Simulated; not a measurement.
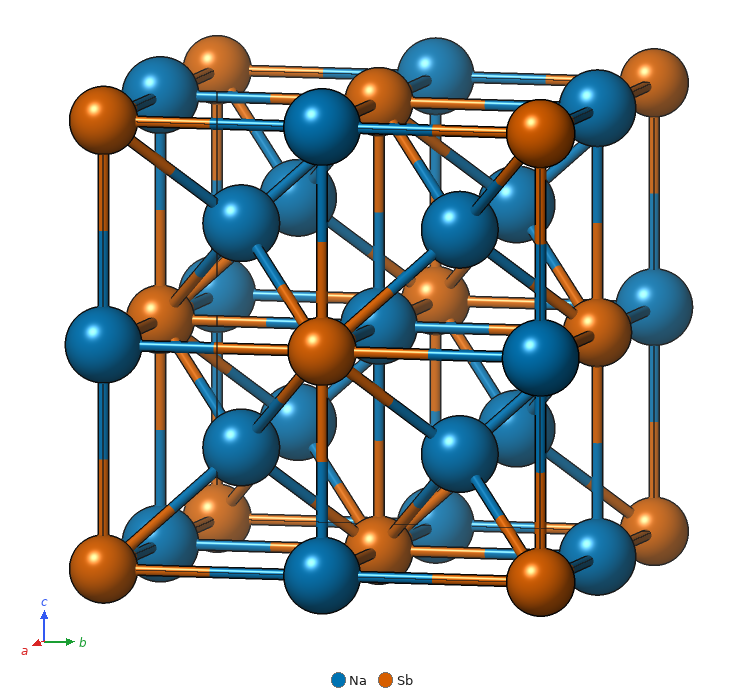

Ball-and-stick representation of a periodic structure, projected slightly off an axis. One conventional unit cell is framed, with atoms on its boundary repeated.

Na₃Sb, D0₃ (BiF₃ or Fe₃Al type), space group Fm-3m (No. 225), a = 7.536 Å, b = 7.536 Å, c = 7.536 Å, α = 90.00°, β = 90.00°, γ = 90.00°. Its origin is a structure type filled with these elements by a generator (whether the compound takes this form wasn't checked). The cell was then strained or its atoms displaced on purpose. The program was used for an electronic-structure calculation on it.

This one geometry was computed with an electronic-structure code (DFT, plane waves, PAW) at three levels of theory: r2SCAN, PBE and HSE06. It was relaxed with r2SCAN and then strained.

**How does the band gap change with the level of theory?**

PBE: a gap of 0.39 eV, direct; HSE06: a gap of 0.97 eV, direct; r2SCAN: a gap of 1.02 eV, direct.

**Collect the results in a table.**

| level | cutoff (eV) | k-mesh of the run's cell | gap (eV) | pressure (GPa) |
| --- | --- | --- | --- | --- |
| r2SCAN | 500 | 6×6×6 | 1.02 | -0.7 |
| PBE | 420 | 6×6×6 | 0.39 | 0.0 |
| HSE06 | 420 | 4×4×4 | 0.97 | -0.5 |

Gaps are taken on the k-mesh, the band path or extra points of each run.

Wall times with 4 atoms in the input: PBE single point, 2.5 s; r2SCAN single point, 6 s; HSE06 single point, 71 s. They ran on 4 threads of AMD EPYC (Zen 3). The times give a sense of scale, and aren't a controlled comparison. The hosts were shared with other jobs. The program was a development build.
